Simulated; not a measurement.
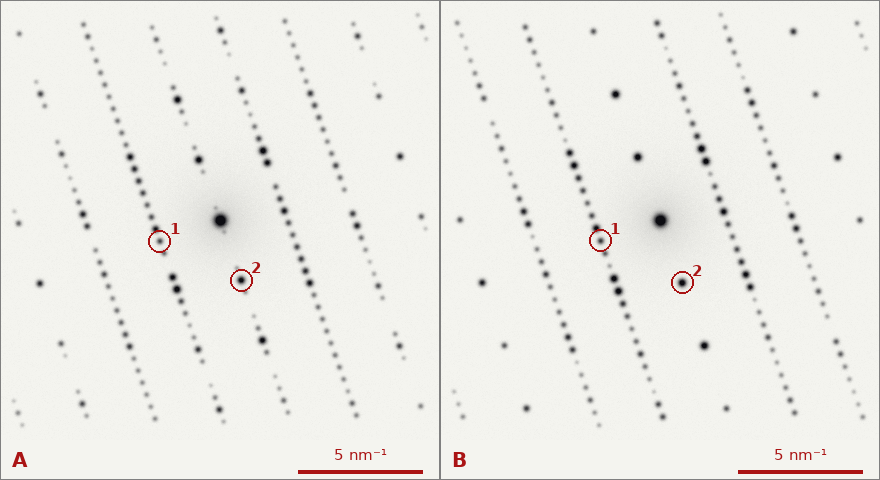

Kinematic electron diffraction patterns (300 kV, B = 0.5 Å², same scale) along [110] of the run's own cell, for the start and the end of one relaxation of NaI with DFT PBEsol, scalar-relativistic, plane waves, PAW. k mesh 6×6×2. The start is a generated model structure, and the relaxation ends in the nearest stationary point of its symmetry, not necessarily the ground state. Spot 1 is -1 1 0 and spot 2 is 0 0 5 in both.

Start structure:

```
Na I
1.0
     4.52640    0.00000    0.00000
    -2.26320    3.91998    0.00000
     0.00000    0.00000   18.47665
Na I
5 5
Direct
  0.00000 0.00000 0.00000
  0.33333 0.66667 0.20000
  0.66667 0.33333 0.40000
  0.33333 0.66667 0.60000
  0.66667 0.33333 0.80000
  0.66667 0.33333 0.10000
  0.00000 0.00000 0.30000
  0.00000 0.00000 0.50000
  0.00000 0.00000 0.70000
  0.33333 0.66667 0.90000
```

Which pattern belongs to the start structure, and which to the relaxed one?

Answer. B is the start: its cell gives d(1) = 3.920 Å, d(2) = 3.695 Å and an angle of 90.0°. A is the relaxed structure, with d(1) = 3.869 Å (-1.3 %), d(2) = 3.861 Å (+4.5 %) and 90.0°.

Name reflections whose intensity changes strongly on relaxation.

Answer. 1 -1 -11 fades out of sight; 0 0 11, 0 0 9, 0 0 6 come into sight; 1 -1 -13 goes from 16 to 3.8 % of the strongest spot; 1 -1 11 goes from 14 to 4.7 % of the strongest spot; 2 -2 -6 goes from 31 to 14 % of the strongest spot.

Summarise the relaxation behind the change.

Answer. The volume changed by +1.8 % to 33.36 Å³ an atom; with the mean shift removed, the atoms moved by up to 0.17 Å relative to the cell; the space group stayed P-3m1 (No. 164); the free energy fell by 16 meV an atom. Relaxed cell: a = 4.467 Å, b = 4.467 Å, c = 19.307 Å, α = 90.00°, β = 90.00°, γ = 120.00°.

Time and hardware: the PBEsol cell relaxation behind this (10 atoms in its input) took 1.7 min on one thread of Intel Xeon Platinum 8259CL (Skylake/Cascade Lake), with a peak memory of 0.81 GiB. Command: `dft run input.yaml --threads 1 --pin off --max-ram 2560MiB --backend cpu --events-out ev --progress --plain --runs-dir out`. The host was shared, and the program was a development build.
